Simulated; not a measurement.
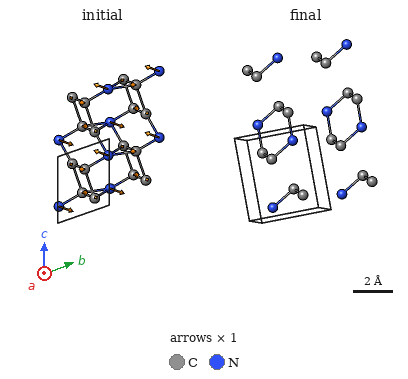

The structure of a crystal of C2N (a generated structure, set up in P-1) (coarse preliminary run) before (left) and after (right) a relaxation, at one scale. The orange arrows give the displacements (the part carried along by the change of the cell is left out), at their true length.

The picture is a ball-and-stick view of the cell of the calculation, repeated 1 × 2 × 2 with one cell outlined, seen along the a axis.

All numbers below come from an electronic-structure code, DFT PBE, scalar-relativistic, plane waves, PAW. (plane-wave cutoff 420 eV; k-point mesh 8 × 6 × 6; occupations gaussian; smearing width 0.1 eV; no spin polarisation; cell and atoms relaxed; force threshold 0.04 eV/Å; at most 70 steps)

Question: Summarise the run.

Answer: The largest moves relative to the cell, 0.88 Å, are those of N atoms. By element the largest moves are N 0.88 Å, C 0.44 Å. Cell: a 2.328 → 2.634 Å (+13.2 %), b 2.796 → 3.656 Å (+30.7 %), c 3.481 → 4.409 Å (+26.7 %), α 70.4° → 90.9°, β 79.0° → 73.8°, γ 86.5° → 111.1°. Volume +80.7 %. Near-neighbour distances that change, for instance: C–N 1.746 → 3.445 Å, N–N 1.726 → 3.299 Å, C–N 1.587 → 2.899 Å, C–C 2.021 → 3.320 Å. Near contacts open: C–N (1.45 → 2.56 Å). Among the angles between lasting bonds that change: C–C–N 62.9° → 114.7°, C–C–C 72.2° → 113.1°, C–N–C 89.7° → 122.0°. The space group stays P-1 (No. 2). Over 24 accepted moves (29 points after the start) the energy falls by 5258 meV per atom. The largest force component goes from 14 to 0.0037 eV/Å. Pressure: 539.85 GPa at the start and 0.03 GPa at the end. The line search rejected the trial steps at points 11, 23 of the run, counted from 0. The SCF was repeated 3 times at an unchanged geometry on a basis and grid sized afresh for the cell, which shifted the energy by 444 meV per atom at most.

The PBE cell relaxation behind this (6 atoms in its input) took 2.6 min (wall time) on one thread of Arm Neoverse V1, with a peak memory of 0.37 GiB. The command was `dft run input.yaml --threads 1 --pin off --max-ram 2560MiB --backend cpu --events-out ev --progress --plain --runs-dir out`. The host was shared, so the time is rough. The program was a development build.
